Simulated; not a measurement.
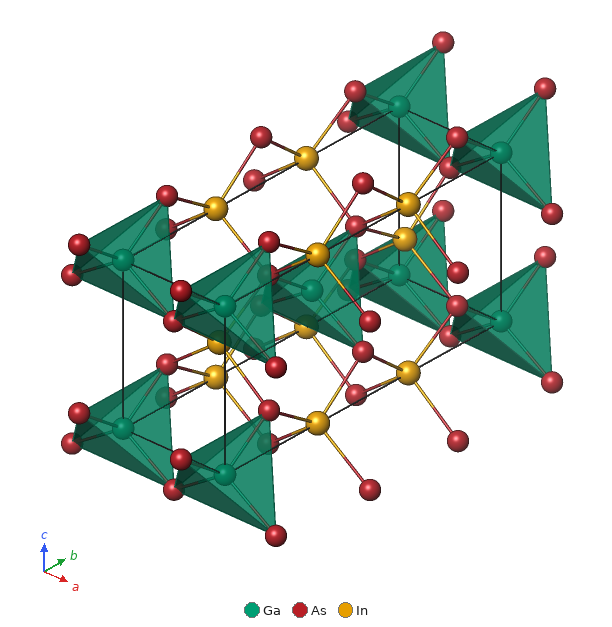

We look at a polyhedral model of the crystal from a general direction. The box is the conventional unit cell; atoms on or close to its faces, edges and corners are drawn wherever they repeat. A few atoms beyond the faces are included.

In₂GaAs₃, space group Imm2 (No. 44), a = 4.21 Å, b = 12.64 Å, c = 5.97 Å, α = 90.00°, β = 90.00°, γ = 90.00°.

Level of theory and settings: unnamed code, difference of finished runs, DFT, r2SCAN, plane waves, PAW, plane-wave cutoff 500 eV.

How large a gap does the method give, if there is one?

Answer. A semiconductor at this level, with a gap of 0.24 eV.

Source of the structure: a structure type filled with these elements by a generator (whether the compound takes this form wasn't checked). Earlier steps of the study, as a rule a relaxation of our own, may have changed the cell and positions, so they can lie some per cent off the listed ones. It was run through an electronic-structure code as a DFT input.
